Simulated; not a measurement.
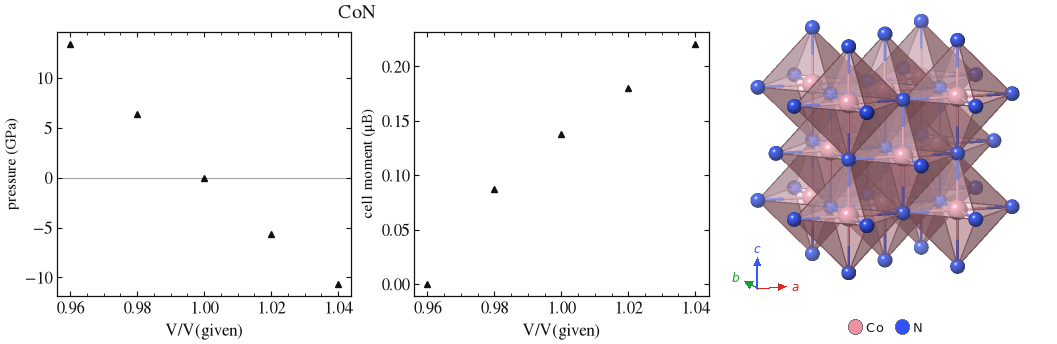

Computed with an electronic-structure code: periodic Kohn-Sham DFT of a crystal at fixed atoms, scaled to the stated factor times the given cell; pressure positive in compression. Level: PBE, collinear spin.

method frozen-core PAW; relativity scalar; k mesh 14×14×14; occupations Fermi–Dirac; smearing width 0.08 eV; wave cutoff 420 eV; PAW set soft_2.

Structure:
```xyz
2
Lattice="0.0000 2.0006 2.0006 2.0006 0.0000 2.0006 2.0006 2.0006 0.0000" Properties=species:S:1:pos:R:3 pbc="T T T"
Co    0.0000    0.0000    0.0000
N     2.0006    2.0006    2.0006
```

Caption: Pressure and cell moment against V/V(given) for CoN, space group Fm-3m (No. 225) (cell built by us, not taken from a database). The conventional cell is drawn beside the plot.

V(given) is 8.01 Å³/atom.

The pressure falls from 13.4 GPa at V/V(given) 0.96 to −10.7 GPa at 1.04, and changes sign near 1.00. The cell moment rises from 0.000 μB at V/V(given) 0.96 to 0.221 μB at 1.04. The volume at zero pressure from a fit of the pressures is 8.01 Å³/atom. The bulk modulus from that fit is 300 GPa.

Keep in mind: the moment on Co can depend on the start.

Run times: 5 timed runs behind this (inputs of 2 atoms) took 12 to 30 s of wall time each (median 13 s), on one thread (processor not recorded). The program was a development build.
